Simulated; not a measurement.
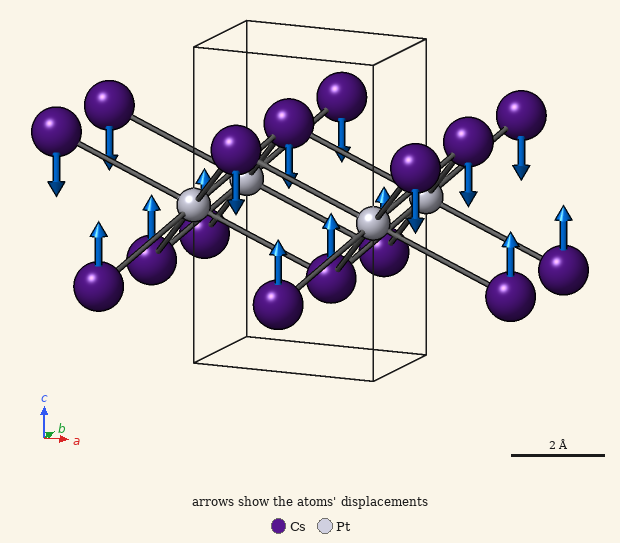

One vibrational mode of solid Cs₂Pt (a generated structure) at the zone centre. Displacements are drawn as blue arrows; their common scale and sign are arbitrary. The picture is a ball-and-stick view of the cell of the calculation, seen slightly off an axis.

These are results of DFT PBE, scalar-relativistic, plane waves, PAW, not measurements.

Input
```yaml
crystal:
  lattice:
    - [5.2671538021, 0.0, 0.0]
    - [-2.633576901, 4.5614889982, 0.0]
    - [0.0, 0.0, 6.8747868]
  atoms:
    - { symbol: Cs, position: [0.3333333333, 0.6666666667, 0.721048] }
    - { symbol: Cs, position: [0.6666666667, 0.3333333333, 0.278952] }
    - { symbol: Pt, position: [0.0, 0.0, 0.5] }
basis:
  ecutwfc: 420
kpoints:
  mp_grid: { grid: [6, 6, 4] }
hamiltonian:
  xc: pbe
scf:
  occupations: { method: fixed }
output:
  eigenvalues: true
phonons:
  method: dfpt
  dielectric: true
  rigid_motions: translations
  eigenvectors: true
  qmesh: [2, 2, 1]
  temperatures: { t_max: 1000, t_step: 100 }
  qpath:
    path:
      - [[0.0, 0.0, 0.0], [0.5, 0.0, 0.0], [0.33333333, 0.33333333, 0.0], [0.0, 0.0, 0.0], [0.0, 0.0, 0.5], [0.5, 0.0, 0.5], [0.33333333, 0.33333333, 0.5], [0.0, 0.0, 0.5]]
      - [[0.5, 0.0, 0.5], [0.5, 0.0, 0.0]]
      - [[0.33333333, 0.33333333, 0.5], [0.33333333, 0.33333333, 0.0]]
    npoints: 8
```

Command:
```bash
dft run input.yaml --threads 1 --pin off --max-ram 3072MiB --backend cpu --events-out ev --progress --plain --runs-dir out
```

Frequencies are those without the non-analytic (LO–TO) term.

Q: Give the symmetry, activity and frequency of this mode.

A: This is the A₁g mode at 7.3 meV, the highest optical level, Raman-active by symmetry. The Pt atoms stay at rest; all motion is along c; atoms of one kind move against one another, with no net shift of their sublattice.

Time and hardware: the PBE phonon run behind this needed 6.5 min (wall time) on one thread of Intel Xeon Platinum 8259CL (Skylake/Cascade Lake), with a peak memory of 1.2 GiB. The host was shared, so the time is rough. The program was a development build.
